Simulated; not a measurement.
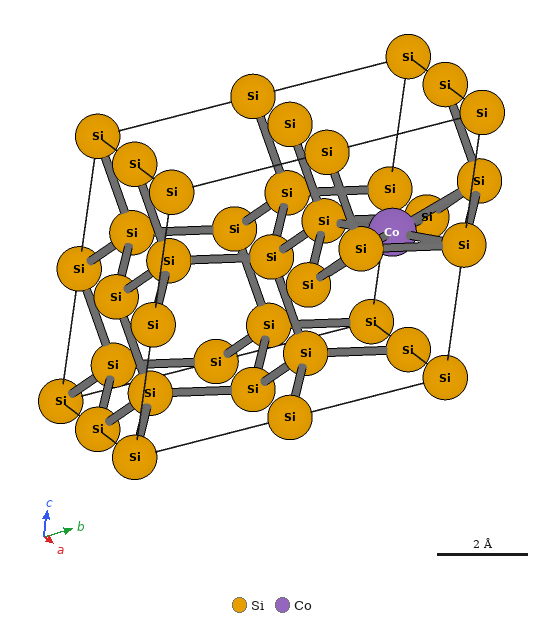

**Figure 1.** The input geometry (ball-and-stick view of the cell of the calculation, seen slightly off an axis; bonded neighbours outside the cell are drawn too). An atom can appear more than once, as a periodic image. Near neighbours in the periodic cell (some may lie outside the picture): Si has 4 Si at 2.35 Å; Si has 1 Co at 2.21 to 2.29 Å and 4 Si at 2.35 Å; Co has 6 Si at 2.21 to 2.29 Å.

CoSi₁₆: geometry relaxation (part 1 of 2)

System: CoSi₁₆ (defect cell, 17 atoms in the cell).
Method: DFT PBE, scalar-relativistic, plane waves, PAW, PAW set soft_1, spin-polarised.

It belongs to a series of runs on one base structure; here: end point A relaxed. Figures and captions count atoms from 1; the log counts them from 0 in places.

The input:
```yaml
crystal:
  lattice:
    - [0.0, 5.43, 5.43]
    - [5.43, 0.0, 5.43]
    - [5.43, 5.43, 0.0]
  atoms:
    - { symbol: Si, position: [0.0, 0.0, 0.0] }
    - { symbol: Si, position: [0.125, 0.125, 0.125] }
    - { symbol: Si, position: [0.0, 0.0, 0.5] }
    - { symbol: Si, position: [0.125, 0.125, 0.625] }
    - { symbol: Si, position: [0.0, 0.5, 0.0] }
    - { symbol: Si, position: [0.125, 0.625, 0.125] }
    - { symbol: Si, position: [0.0, 0.5, 0.5] }
    - { symbol: Si, position: [0.125, 0.625, 0.625] }
    - { symbol: Si, position: [0.5, 0.0, 0.0] }
    - { symbol: Si, position: [0.625, 0.125, 0.125] }
    - { symbol: Si, position: [0.5, 0.0, 0.5] }
    - { symbol: Si, position: [0.625, 0.125, 0.625] }
    - { symbol: Si, position: [0.5, 0.5, 0.0] }
    - { symbol: Si, position: [0.625, 0.625, 0.125] }
    - { symbol: Si, position: [0.5, 0.5, 0.5] }
    - { symbol: Si, position: [0.625, 0.625, 0.625] }
    - { symbol: Co, position: [0.8095219, 0.807638, 0.566142], spin: 1.0 }
magnetization:
  spin_polarized: true
basis:
  ecutwfc: 420.0
kpoints:
  mp_grid: { grid: [2, 2, 2] }
hamiltonian:
  xc: pbe
  pseudopotentials: { kind: paw, paw: { folder: soft_1 } }
scf:
  occupations: { method: gaussian, width: 0.02 }
  lower_state_search: "off"
relax:
  f_tol: 0.03
  max_steps: 60
  adjacent_minimum: "off"
```

Run as:
```bash
dft run input.yaml --threads 2 --pin off --max-ram 5120MiB --backend cpu --events-out ev --progress --plain --runs-dir out
```

What the program printed:
```
Engine: dft, aarch64-unknown-linux-gnu
Pseudopotentials: kind: paw
Pseudopotential: Si, paw, valence charge 4, recommended cutoff 420 eV (normal), [file]
Pseudopotential: Co, paw, valence charge 17, recommended cutoff 420 eV (normal), [file]
Functional definition: PBE
  parameter kappa = 0.804
  parameter beta = 0.06672455060314922
  exchange = pbe_x(kappa = kappa, mu = beta*pi^2/3)
  correlation = pbe_c(beta = beta)
Crystal: 17 atoms, lattice volume = 320.206 Å³
Basis set: ecut = 420 eV, 6231 PW (Γ), exchange–correlation on 108×108×108 points (8 copies of the dense FFT grid, shifted against one another)
Bands: 58, of which v1, the nominal top of the filled ones, is band 41 counted from 1 (40 counted from 0)
Symmetry: 1 space group operations
Space group: P1 (ITA 1), of the structure as read, at distance tolerance 6.8e-5 Å
Magnetic group: BNS 1.1 (UNI 1), of the structure as read, at distance tolerance 6.8e-5 Å
k-points: 8
Non-local potential: Si, projectors of the file, l = 0: 2, l = 1: 2, l = 2: 1
Non-local potential: Co, projectors of the file, l = 0: 3, l = 1: 2, l = 2: 3, l = 3: 1
PAW form: soft (Blöchl's): semilocal exchange-correlation on the pseudo side does not see the compensation charge
PAW one-centre angular grid: Si, 110 points (default); XC on 64 Gauss nodes
PAW one-centre angular grid: Co, 590 points (default); XC on 64 Gauss nodes
Initial density: superposition of atomic densities (chi_scale 0.1, normalization cell)
Starting moments: Σ|m| = 1 μB on 1 of 17 sites
Initial wavefunctions: pseudopotential atomic-orbital guess
Functional: x = pbe(κ = 0.804, μ = 0.2195149727645171), c = pbe(β = 0.06672455060314922)
SCF iter   1: F=—  HF=-15301.481174 eV  |F-HF|=—  |Δ(HF+E_count)|=         —  Δρ=7.16e-2 (↑3.69e-2 ↓7.16e-2)  dr2=4.29e1  dr2_m=1.12e0  M=0.250 μB ∫|m|=0.372 μB  β_m=0.30  ethr=3.10e-3  ⟨swp⟩=9.2  Hψ=5122  notcnv=0  defer=57
preconditioner: auto → Resta (q_TF=auto, 2.170 Å⁻¹)  ε∞=5.8  [insulator: Δε(μ)=0.138 eV  Ē_g=8.056 eV  σ=0.020 eV  W_gap=1.00  n_scr=58 (ndim 8)  ℏωp=17.7 eV  f_vac=0.000  D(μ)=0.00/eV (n_scr^D=0)  ε∞_Penn≈5.8]
spin=Collinear: Resta preconditioning applied to the charge; magnetization (m = ρ↑ − ρ↓) channel mixes plain (no charge-response kernel on spin).
SCF iter   2: F=—  HF=-15301.110173 eV  |F-HF|=—  |Δ(HF+E_count)|=   3.71e-1  Δρ=9.74e-2 (↑9.18e-2 ↓9.74e-2)  dr2=1.03e2  dr2_m=4.05e-2  M=1.104 μB ∫|m|=1.182 μB  β_m=1.00  ethr=3.10e-3  ⟨swp⟩=4.7  Hψ=2217  notcnv=0  defer=168
SCF iter   3: F=—  HF=-15298.483283 eV  |F-HF|=—  |Δ(HF+E_count)|=    2.63e0  Δρ=5.29e-2 (↑2.34e-2 ↓5.29e-2)  dr2=2.17e1  dr2_m=8.16e-1  M=0.250 μB ∫|m|=0.392 μB  β_m=0.30  ethr=3.10e-3  ⟨swp⟩=3.9  Hψ=2312  notcnv=0  defer=147
SCF iter   4: F=—  HF=-15296.460957 eV  |F-HF|=—  |Δ(HF+E_count)|=    2.02e0  Δρ=3.75e-2 (↑1.96e-2 ↓3.75e-2)  dr2=1.07e1  dr2_m=2.60e-1  M=1.378 μB ∫|m|=1.462 μB  β_m=1.00  ethr=3.10e-3  ⟨swp⟩=4.1  Hψ=2362  notcnv=0  defer=154
SCF iter   5: F=—  HF=-15296.050576 eV  |F-HF|=—  |Δ(HF+E_count)|=   4.10e-1  Δρ=2.28e-2 (↑5.79e-3 ↓2.28e-2)  dr2=1.03e0  dr2_m=5.81e-1  M=0.750 μB ∫|m|=0.869 μB  β_m=0.30  ethr=3.10e-3  ⟨swp⟩=2.8  Hψ=1284  notcnv=0  defer=147
SCF iter   6: F=—  HF=-15296.073220 eV  |F-HF|=—  |Δ(HF+E_count)|=   2.26e-2  Δρ=1.44e-2 (↑4.52e-3 ↓1.44e-2)  dr2=4.40e-1  dr2_m=2.60e-1  M=0.750 μB ∫|m|=0.875 μB  β_m=0.30  ethr=1.28e-3  ⟨swp⟩=1.9  Hψ=1009  notcnv=0  defer=147
SCF iter   7: F=—  HF=-15296.089979 eV  |F-HF|=—  |Δ(HF+E_count)|=   1.68e-2  Δρ=7.84e-3 (↑3.15e-3 ↓7.84e-3)  dr2=1.06e-1  dr2_m=8.57e-2  M=0.750 μB ∫|m|=0.905 μB  β_m=0.30  ethr=5.43e-4  ⟨swp⟩=1.1  Hψ=796  notcnv=0  defer=147
SCF iter   8: F=—  HF=-15296.099375 eV  |F-HF|=—  |Δ(HF+E_count)|=   9.40e-3  Δρ=3.41e-3 (↑3.41e-3 ↓7.10e-4)  dr2=3.53e-2  dr2_m=8.69e-3  M=0.933 μB ∫|m|=1.061 μB  β_m=1.00  ethr=1.31e-4  ⟨swp⟩=2.0  Hψ=1043  notcnv=0  defer=147
SCF iter   9: F=—  HF=-15296.109061 eV  |F-HF|=—  |Δ(HF+E_count)|=   9.69e-3  Δρ=1.70e-3 (↑8.96e-4 ↓1.70e-3)  dr2=1.82e-3  dr2_m=4.81e-3  M=0.837 μB ∫|m|=0.995 μB  β_m=0.30  ethr=4.36e-5  ⟨swp⟩=2.6  Hψ=1396  notcnv=0  defer=144
SCF iter  10: F=—  HF=-15296.109948 eV  |F-HF|=—  |Δ(HF+E_count)|=   8.87e-4  Δρ=1.73e-3 (↑5.93e-4 ↓1.73e-3)  dr2=4.24e-3  dr2_m=3.88e-3  M=0.817 μB ∫|m|=0.976 μB  β_m=0.30  ethr=2.25e-6  ⟨swp⟩=1.5  Hψ=894  notcnv=0  defer=144
Mixer restart at iter 10: flushing history
spin-set hold released at iteration 10 (site moments contracting): the magnetisation degrees of freedom join the quasi-Newton model from the next iteration; the mixer history was flushed
SCF iter  11: F=—  HF=-15296.112322 eV  |F-HF|=—  |Δ(HF+E_count)|=   2.37e-3  Δρ=3.58e-3 (↑1.32e-3 ↓3.58e-3)  dr2=8.06e-2  dr2_m=4.24e-3  M=1.022 μB ∫|m|=1.149 μB  β_m=0.12  ethr=2.25e-6  ⟨swp⟩=2.0  Hψ=1587  notcnv=0  defer=144  recentre
SCF iter  12: F=—  HF=-15296.110339 eV  |F-HF|=—  |Δ(HF+E_count)|=   1.98e-3  Δρ=1.94e-3 (↑4.51e-4 ↓1.94e-3)  dr2=7.62e-3  dr2_m=4.09e-3  M=0.803 μB ∫|m|=0.965 μB  β_m=0.03  ethr=2.25e-6  ⟨swp⟩=2.0  Hψ=1662  notcnv=0  defer=144
SCF iter  13: F=—  HF=-15296.110337 eV  |F-HF|=—  |Δ(HF+E_count)|=   2.44e-6  Δρ=6.92e-4 (↑5.88e-4 ↓6.92e-4)  dr2=8.82e-5  dr2_m=1.18e-3  M=0.847 μB ∫|m|=0.999 μB  β_m=0.10  ethr=2.25e-6  ⟨swp⟩=2.0  Hψ=895  notcnv=0  defer=144
SCF iter  14: F=—  HF=-15296.110712 eV  |F-HF|=—  |Δ(HF+E_count)|=   3.75e-4  Δρ=1.10e-3 (↑3.29e-4 ↓1.10e-3)  dr2=2.06e-3  dr2_m=1.47e-3  M=0.820 μB ∫|m|=0.976 μB  β_m=0.13  ethr=1.09e-7  ⟨swp⟩=2.0  Hψ=1438  notcnv=0  defer=144
SCF iter  15: F=—  HF=-15296.111031 eV  |F-HF|=—  |Δ(HF+E_count)|=   3.19e-4  Δρ=1.24e-3 (↑1.95e-4 ↓1.24e-3)  dr2=4.63e-3  dr2_m=1.41e-3  M=0.807 μB ∫|m|=0.967 μB  β_m=0.26  ethr=1.09e-7  ⟨swp⟩=2.0  Hψ=1433  notcnv=0  defer=144
SCF iter  16: F=—  HF=-15296.111003 eV  |F-HF|=—  |Δ(HF+E_count)|=   2.80e-5  Δρ=1.10e-4 (↑6.29e-5 ↓1.10e-4)  dr2=1.65e-5  dr2_m=1.89e-5  M=0.832 μB ∫|m|=0.982 μB  β_m=0.63  ethr=2.78e-8  ⟨swp⟩=3.0  Hψ=3328  notcnv=0
SCF iter  17: F=—  HF=-15296.111020 eV  |F-HF|=—  |Δ(HF+E_count)|=   1.71e-5  Δρ=8.59e-5 (↑8.59e-5 ↓2.77e-5)  dr2=2.73e-5  dr2_m=4.43e-6  M=0.830 μB ∫|m|=0.978 μB  β_m=0.74  ethr=2.03e-8  ⟨swp⟩=4.2  Hψ=2683  notcnv=0
SCF iter  18: F=—  HF=-15296.111037 eV  |F-HF|=—  |Δ(HF+E_count)|=   1.67e-5  Δρ=2.23e-4 (↑6.37e-5 ↓2.23e-4)  dr2=2.60e-4  dr2_m=2.16e-5  M=0.830 μB ∫|m|=0.975 μB  β_m=0.63  ethr=2.03e-8  ⟨swp⟩=2.4  Hψ=1452  notcnv=0  defer=144  recentre
iter 19 did not close the SCF: its close was put off for a magnetic moment that had not settled (scf_convergence_deferred on its scf_iter line)
SCF iter  19: F=-15296.111025 eV  HF=-15296.111031 eV  |F-HF|=6.03e-6  |Δ(HF+E_count)|=   5.75e-6  Δρ=4.25e-5 (↑6.27e-6 ↓4.25e-5)  dr2=7.26e-6  dr2_m=1.11e-6  M=0.818 μB ∫|m|=0.965 μB  β_m=0.82  ethr=2.03e-8  ⟨swp⟩=2.4  Hψ=2652  notcnv=0
iter 20 did not close the SCF: its close was put off for a magnetic moment that had not settled (scf_convergence_deferred on its scf_iter line)
SCF iter  20: F=-15296.111029 eV  HF=-15296.111031 eV  |F-HF|=2.27e-6  |Δ(HF+E_count)|=   1.55e-7  Δρ=2.65e-5 (↑3.18e-6 ↓2.65e-5)  dr2=2.66e-6  dr2_m=4.47e-7  M=0.818 μB ∫|m|=0.965 μB  β_m=0.91  ethr=8.96e-9  ⟨swp⟩=2.0  Hψ=2264  notcnv=0
SCF iter  21: F=-15296.111030 eV  HF=-15296.111031 eV  |F-HF|=1.33e-6  |Δ(HF+E_count)|=   8.62e-8  Δρ=1.79e-5 (↑3.79e-6 ↓1.79e-5)  dr2=1.48e-6  dr2_m=1.62e-7  M=0.820 μB ∫|m|=0.966 μB  ethr=3.29e-9  ⟨swp⟩=1.8  Hψ=2027  notcnv=0
SCF 1 converged in 21 iterations: F = -15296.111030 eV  dr2 = 1.48e-6
  greatest PAW one-centre occupation: 1.001 electrons in one spin orbital (limit 2), on the Co atom at site 16 (counted from 0), in its partial waves of l = 1
relax step   1: F+E_penalty+E_count = -15296.11102986 eV  Δ(F+E_penalty+E_count) = +0.000e0 eV  max|allowed force component| = 1.269e0 eV/Å  Δτ_max = 0.0000 Å  (21 SCF iters, dr2 threshold 2.25e-5 eV, accepted)
Initial density: handed on by an earlier stage of this run
Starting moments: Σ|m| = 1 μB on 1 of 17 sites; this step starts from the density that it was given
Initial wavefunctions: those handed on with the density
iter 1 solved again at ethr=5.74e-5 eV; its pass at ethr=3.10e-3 eV (dr2=4.65e-2 eV) is discarded
[...]
preconditioner: auto → Resta (q_TF=auto, 2.170 Å⁻¹)  ε∞=6.5  [insulator: Δε(μ)=0.040 eV  Ē_g=7.591 eV  σ=0.020 eV  W_gap=0.64  n_scr=58 (ndim 8)  ℏωp=17.7 eV  f_vac=0.000  D(μ)=9.97/eV (n_scr^D=64)  ε∞_Penn≈6.5]
spin=Collinear: Resta preconditioning applied to the charge; magnetization (m = ρ↑ − ρ↓) channel mixes plain (no charge-response kernel on spin).
relax step   2: F+E_penalty+E_count = -15296.33920673 eV  Δ(F+E_penalty+E_count) = -2.282e-1 eV  max|allowed force component| = 5.498e-1 eV/Å  Δτ_max = 0.0783 Å  (11 SCF iters, dr2 threshold 1.00e-4 eV, accepted)
preconditioner: auto → Resta (q_TF=auto, 2.170 Å⁻¹)  ε∞=6.5  [insulator: Δε(μ)=0.034 eV  Ē_g=7.567 eV  σ=0.020 eV  W_gap=0.62  n_scr=58 (ndim 8)  ℏωp=17.7 eV  f_vac=0.000  D(μ)=10.58/eV (n_scr^D=64)  ε∞_Penn≈6.5]
spin=Collinear: Resta preconditioning applied to the charge; magnetization (m = ρ↑ − ρ↓) channel mixes plain (no charge-response kernel on spin).
relax step   3: F+E_penalty+E_count = -15296.38826128 eV  Δ(F+E_penalty+E_count) = -4.905e-2 eV  max|allowed force component| = 1.474e-1 eV/Å  Δτ_max = 0.0602 Å  (8 SCF iters, dr2 threshold 1.89e-5 eV, accepted)
preconditioner: auto → Resta (q_TF=auto, 2.170 Å⁻¹)  ε∞=6.5  [insulator: Δε(μ)=0.070 eV  Ē_g=7.570 eV  σ=0.020 eV  W_gap=0.65  n_scr=58 (ndim 8)  ℏωp=17.7 eV  f_vac=0.000  D(μ)=9.64/eV (n_scr^D=64)  ε∞_Penn≈6.5]
spin=Collinear: Resta preconditioning applied to the charge; magnetization (m = ρ↑ − ρ↓) channel mixes plain (no charge-response kernel on spin).
relax step   4: F+E_penalty+E_count = -15296.40189792 eV  Δ(F+E_penalty+E_count) = -1.364e-2 eV  max|allowed force component| = 1.555e-1 eV/Å  Δτ_max = 0.0493 Å  (8 SCF iters, dr2 threshold 1.56e-6 eV, accepted)
preconditioner: auto → Resta (q_TF=auto, 2.170 Å⁻¹)  ε∞=6.5  [insulator: Δε(μ)=0.157 eV  Ē_g=7.564 eV  σ=0.020 eV  W_gap=0.64  n_scr=58 (ndim 8)  ℏωp=17.7 eV  f_vac=0.000  D(μ)=10.45/eV (n_scr^D=64)  ε∞_Penn≈6.5]
spin=Collinear: Resta preconditioning applied to the charge; magnetization (m = ρ↑ − ρ↓) channel mixes plain (no charge-response kernel on spin).
relax step   5: F+E_penalty+E_count = -15296.46511881 eV  Δ(F+E_penalty+E_count) = -6.322e-2 eV  max|allowed force component| = 4.068e-1 eV/Å  Δτ_max = 0.1971 Å  (15 SCF iters, dr2 threshold 1.74e-6 eV, accepted)
preconditioner: auto → Kerker (q_TF=auto, 2.170 Å⁻¹)  [metal: Δε(μ)=0.012 eV  Ē_g=7.558 eV  σ=0.020 eV  W_gap=0.32  n_scr=58 (ndim 8)  ℏωp=17.7 eV  f_vac=0.000  D(μ)=8.20/eV (n_scr^D=58)]
spin=Collinear: Kerker preconditioning applied to the charge; magnetization (m = ρ↑ − ρ↓) channel mixes plain (no charge-response kernel on spin).
relax step   6: F+E_penalty+E_count = -15296.51393822 eV  Δ(F+E_penalty+E_count) = -4.882e-2 eV  max|allowed force component| = 2.544e-1 eV/Å  Δτ_max = 0.1956 Å  (8 SCF iters, dr2 threshold 1.00e-4 eV, accepted)
preconditioner: auto → Kerker (q_TF=auto, 2.170 Å⁻¹)  [metal: Δε(μ)=0.016 eV  Ē_g=7.568 eV  σ=0.020 eV  W_gap=0.44  n_scr=58 (ndim 8)  ℏωp=17.7 eV  f_vac=0.000  D(μ)=7.04/eV (n_scr^D=50)]
spin=Collinear: Kerker preconditioning applied to the charge; magnetization (m = ρ↑ − ρ↓) channel mixes plain (no charge-response kernel on spin).
preconditioner: auto → Resta (q_TF=auto, 2.170 Å⁻¹)  ε∞=6.5  [insulator: Δε(μ)=0.029 eV  Ē_g=7.562 eV  σ=0.020 eV  W_gap=0.70  n_scr=58 (ndim 8)  ℏωp=17.7 eV  f_vac=0.000  D(μ)=4.56/eV (n_scr^D=14)  ε∞_Penn≈6.5]
spin=Collinear: Resta preconditioning applied to the charge; magnetization (m = ρ↑ − ρ↓) channel mixes plain (no charge-response kernel on spin).
relax step   7: F+E_penalty+E_count = -15296.54283723 eV  Δ(F+E_penalty+E_count) = -2.890e-2 eV  max|allowed force component| = 9.069e-2 eV/Å  Δτ_max = 0.0678 Å  (10 SCF iters, dr2 threshold 2.53e-5 eV, accepted)
preconditioner: auto → Resta (q_TF=auto, 2.170 Å⁻¹)  ε∞=6.5  [insulator: Δε(μ)=0.069 eV  Ē_g=7.579 eV  σ=0.020 eV  W_gap=0.98  n_scr=58 (ndim 8)  ℏωp=17.7 eV  f_vac=0.000  D(μ)=0.51/eV (n_scr^D=0)  ε∞_Penn≈6.5]
spin=Collinear: Resta preconditioning applied to the charge; magnetization (m = ρ↑ − ρ↓) channel mixes plain (no charge-response kernel on spin).
relax step   8: F+E_penalty+E_count = -15296.54525491 eV  Δ(F+E_penalty+E_count) = -2.418e-3 eV  max|allowed force component| = 7.173e-2 eV/Å  Δτ_max = 0.0787 Å  (12 SCF iters, dr2 threshold 1.05e-6 eV, accepted)
preconditioner: auto → Resta (q_TF=auto, 2.170 Å⁻¹)  ε∞=6.5  [insulator: Δε(μ)=0.088 eV  Ē_g=7.573 eV  σ=0.020 eV  W_gap=1.00  n_scr=58 (ndim 8)  ℏωp=17.7 eV  f_vac=0.000  D(μ)=0.07/eV (n_scr^D=0)  ε∞_Penn≈6.5]
spin=Collinear: Resta preconditioning applied to the charge; magnetization (m = ρ↑ − ρ↓) channel mixes plain (no charge-response kernel on spin).
relax step   9: F+E_penalty+E_count = -15296.54873602 eV  Δ(F+E_penalty+E_count) = -3.481e-3 eV  max|allowed force component| = 2.689e-2 eV/Å  Δτ_max = 0.0373 Å  (9 SCF iters, accepted)
preconditioner: auto → Resta (q_TF=auto, 2.170 Å⁻¹)  ε∞=6.5  [insulator: Δε(μ)=0.105 eV  Ē_g=7.574 eV  σ=0.020 eV  W_gap=1.00  n_scr=58 (ndim 8)  ℏωp=17.7 eV  f_vac=0.000  D(μ)=0.01/eV (n_scr^D=0)  ε∞_Penn≈6.5]
spin=Collinear: Resta preconditioning applied to the charge; magnetization (m = ρ↑ − ρ↓) channel mixes plain (no charge-response kernel on spin).
relax step  10: F+E_penalty+E_count = -15296.54918336 eV  Δ(F+E_penalty+E_count) = -4.473e-4 eV  max|allowed force component| = 1.981e-2 eV/Å  Δτ_max = 0.0065 Å  (7 SCF iters, accepted)
preconditioner: auto → Resta (q_TF=auto, 2.170 Å⁻¹)  ε∞=6.5  [insulator: Δε(μ)=0.104 eV  Ē_g=7.574 eV  σ=0.020 eV  W_gap=1.00  n_scr=58 (ndim 8)  ℏωp=17.7 eV  f_vac=0.000  D(μ)=0.01/eV (n_scr^D=0)  ε∞_Penn≈6.5]
spin=Collinear: Resta preconditioning applied to the charge; magnetization (m = ρ↑ − ρ↓) channel mixes plain (no charge-response kernel on spin).
relax step  11: F+E_penalty+E_count = -15296.54947713 eV  Δ(F+E_penalty+E_count) = -2.938e-4 eV  max|allowed force component| = 7.390e-3 eV/Å  Δτ_max = 0.0098 Å  (7 SCF iters, accepted)
spin=Collinear: Resta preconditioning applied to the charge; magnetization (m = ρ↑ − ρ↓) channel mixes plain (no charge-response kernel on spin).
relax step  12: F+E_penalty+E_count = -15296.54954748 eV  Δ(F+E_penalty+E_count) = -7.035e-5 eV  max|allowed force component| = 4.056e-3 eV/Å  Δτ_max = 0.0054 Å  (7 SCF iters, accepted)
```

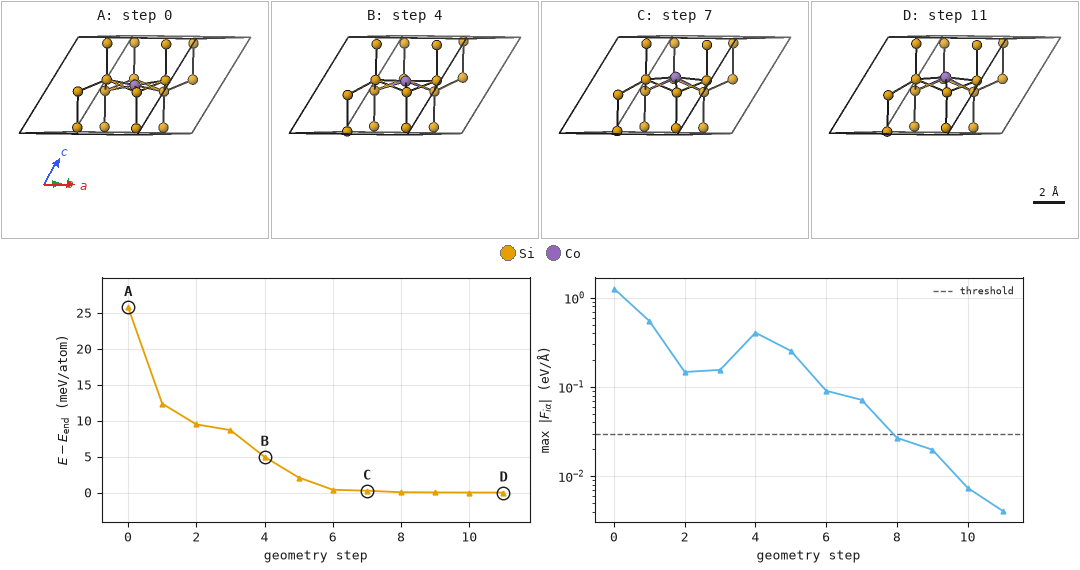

**Figure 2.** Frames of the relaxation (ball-and-stick view of the cell of the calculation (origin shifted), seen at an oblique angle) above the curves, on which the letters mark them (the first geometry is step 0 here and step 1 in the log).

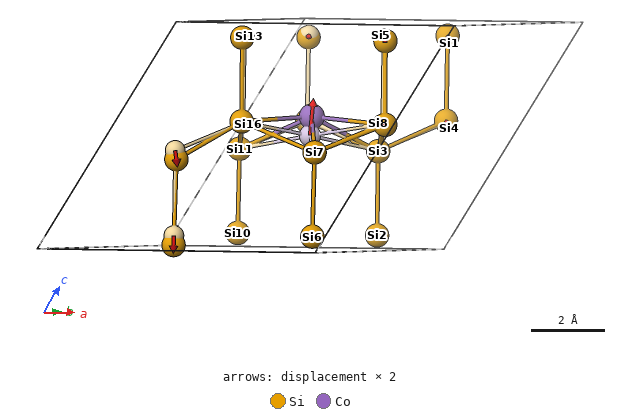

**Figure 3.** Start (faint) and end (solid) with the displacements as red arrows, magnified 2 times (ball-and-stick view of the cell of the calculation (origin shifted), seen at an oblique angle). Over 11 geometry steps the energy falls by 25.8 meV per atom. Largest force component: 1.3 eV/Å at the start, 0.0041 eV/Å at the end. The atom that moves furthest is Co17 (0.53 Å). By element the largest moves are Co 0.53 Å, Si 0.26 Å. The cell doesn't change. Among the contacts that change: Si14–Co17 3.504 → 2.718 Å, Si7–Co17 2.232 → 2.422 Å, Si11–Co17 2.244 → 2.421 Å, Si3–Co17 2.291 → 2.386 Å. New near contacts form: Si14–Co17 (3.50 → 2.72 Å). Among the angles that change: Si3–Co17–Si16 179.1° → 153.0°, Si7–Co17–Si12 178.0° → 152.8°, Si5–Si8–Co17 99.4° → 84.8°. (Atoms are counted from 1 in the order of the input.)

```
Magnetization: 0.5000 μB (40.7500 up, 40.2500 down)
Absolute magnetization: 0.6525 μB (∫|ρ↑−ρ↓|, with the PAW one-centre terms)
Spin contamination: 0.0103 ħ² per cell (⟨S²⟩ above its minimum at these occupations)
Per-site moments (μB) at R_I (Å): [(-7.789332727839826e-5, 0.9681604191946049), (0.0018048696517995347, 0.9589046668572127), (0.009105212307700535, 0.9589046668572127), (0.0005772822997474755, 0.9681604191946049), (0.0035329974148277776, 0.9540654917273689), (0.0007692488306395666, 0.9589615583117854), (0.009957661828083355, 0.9589615583117854), (0.011082484516893127, 0.9534969012268811), (0.0035059352153909745, 0.9540769578320629), (0.0007876110837319063, 0.958946992416259), (0.009932030955285318, 0.958946992416259), (0.011225319050077946, 0.953643154749988), (0.004693560381793799, 0.9545087860855591), (0.00531808521909848, 0.9697633915098075), (0.009095306337887783, 0.9729558030660446), (0.006198111500227214, 0.9480428443116686), (0.33897906584602777, 0.9480428443116686)]
Free energy (F): -15296.549547 eV
[...]
Harris-Foulkes:  -15296.549547 eV  (|F-HF|=5.80e-9)
Internal energy: -15296.549545 eV  (E = F + TS)
E sigma→0 (E₀):  -15296.549546 eV
Entropy (-TS):   -0.000003 eV (-0.000 meV/atom)
Fermi energy:    7.100452 eV
```

Run time: the PBE relaxation behind this (17 atoms in its input) took 2 min of wall time on 2 threads of Arm Neoverse V1, with a peak memory of 0.74 GiB. The host was shared with other jobs. The program was a development build.
